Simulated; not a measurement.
```xyz
1
Lattice="2.6143 0.0000 0.0000 0.0000 2.6143 0.0000 0.0000 0.0000 23.8000" Properties=species:S:1:pos:R:3 pbc="T T T"
Mn    0.0000    0.0000    7.0001
```

A structure generated by program, which may or may not match a known phase; spin-polarised.

Computed with an electronic-structure code, DFT PBE, scalar-relativistic, plane waves, PAW.

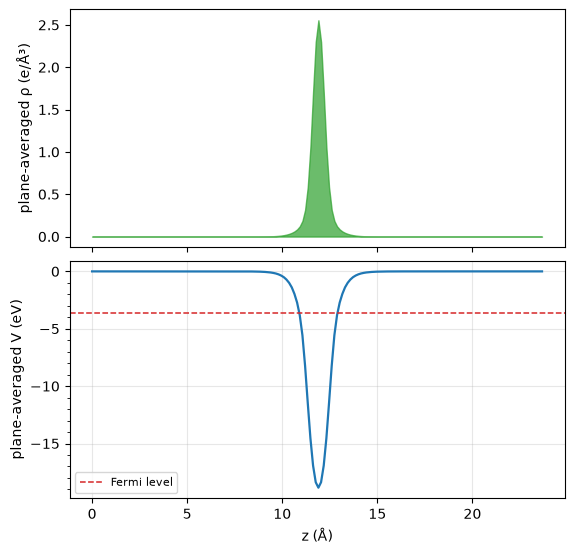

Mn. Plane average of the electrostatic potential energy of an electron and of the valence pseudo-density across the slab.

Core electrons are frozen (PAW), and the valence fields are smoothed inside the atomic spheres.

What is the work function?

Answer. The potential is flat in the vacuum, 3.65 eV above the Fermi level; this is the work function, the same on both faces.

How thick is the slab, and how wide the vacuum?

Answer. The outermost nuclei are 0.0 Å apart, in 1 atomic plane; the rest of the cell's height, 23.8 Å, is vacuum.

Time and hardware: the PBE cell relaxation behind this took 2.7 min (wall time) on one thread of Intel Xeon Platinum 8259CL (Skylake/Cascade Lake), with a peak memory of 0.73 GiB. The host was shared, so the time is rough. The program was a development build.
